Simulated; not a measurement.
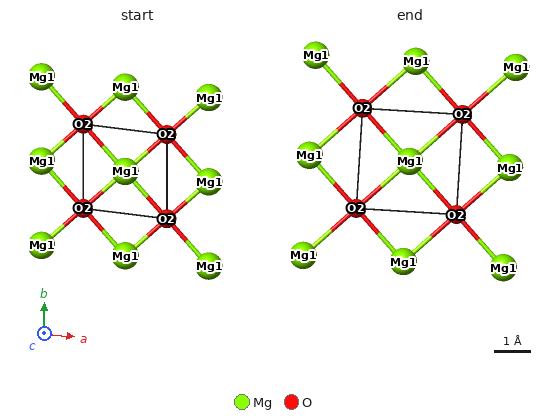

The structure of crystalline MgO (a generated structure, set up in Cmmm) (coarse preliminary run) before (left) and after (right) a relaxation, at one scale.

A ball-and-stick model of the cell of the calculation, seen along the c axis.

Computed with DFT PBE, scalar-relativistic, plane waves, PAW.

Input
```yaml
crystal:
  lattice:
    - [1.57412951, -1.7810731, 0.0]
    - [1.57412951, 1.7810731, 0.0]
    - [0.0, 0.0, 4.32390665]
  atoms:
    - { symbol: Mg, position: [0.5, 0.5, 0.0] }
    - { symbol: O, position: [0.0, 0.0, 0.0] }
basis:
  ecutwfc: 420
kpoints:
  mp_grid: { grid: [8, 8, 4] }
hamiltonian:
  xc: pbe
scf:
  occupations: { method: gaussian, width: 0.1 }
  lower_state_search: "off"
output:
  forces: true
  stress: true
  eigenvalues: true
relax:
  adjacent_minimum: "off"
  f_tol: 0.04
  max_steps: 70
  cell: { stress_tol: 0.4 }
```

Command:
```bash
dft run input.yaml --threads 1 --pin off --max-ram 2048MiB --backend cpu --events-out ev --progress --plain --runs-dir out
```

Q: What changed between the two?

A: The energy falls by 4.156 eV per cell of the calculation in 11 accepted moves (14 points after the start). All forces vanish by symmetry, so only the cell relaxes. The pressure goes from 112.49 to 0.10 GPa. The SCF was repeated 3 times at an unchanged geometry on a basis and grid sized afresh for the cell, which shifted the energy by 0.191 eV per cell of the calculation at most. No atom moves by more than 0.005 Å relative to the cell. The drawn cell changes as follows: a = b 2.377 → 2.828 Å (+19.0 %), c 4.324 → 4.473 Å (+3.4 %), γ 97.1° → 89.9°; the volume changes by +47.6 %. Among the contacts that change: Mg1–Mg1 2.377 → 2.828 Å, Mg1–O2 1.574 → 2.001 Å, Mg1–O2 (another image) 1.781 → 1.999 Å. The space group (tolerance 0.01 Å) goes from Cmmm (No. 65) to P4/mmm (No. 123). The run took 22 s on 1 thread of Arm Neoverse V1, on a shared host, peak memory 0.3 GiB.
